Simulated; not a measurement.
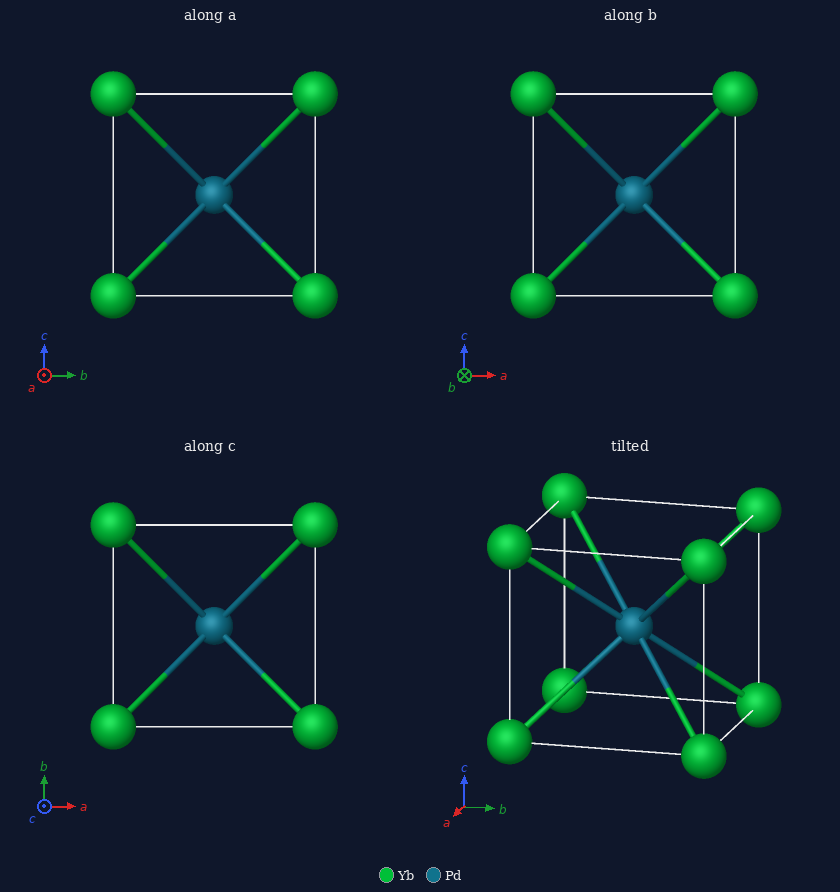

Figure: ball-and-stick view along the a axis, along the b axis, along the c axis and slightly off an axis. The lines enclose the conventional unit cell; boundary atoms appear with their images.

Lattice parameters: a = 3.464 Å, b = 3.464 Å, c = 3.464 Å, α = 90.00°, β = 90.00°, γ = 90.00°. Put a along x and b in the xy plane.

### Record the structure as a POSCAR file.

```
Yb Pd
1.0
     3.464    0.000    0.000
     0.000    3.464    0.000
     0.000    0.000    3.464
Yb Pd
1 1
Direct
  0.0000 0.0000 0.0000
  0.5000 0.5000 0.5000
```

The structure was taken from a structure type known for this compound. The cell was then set to another volume. A calculation with the program used it as input.

Cost: the r2SCAN single point behind this (2 atoms in its input) took 12 s (wall time) on 2 threads (processor not recorded). The program was a development build.
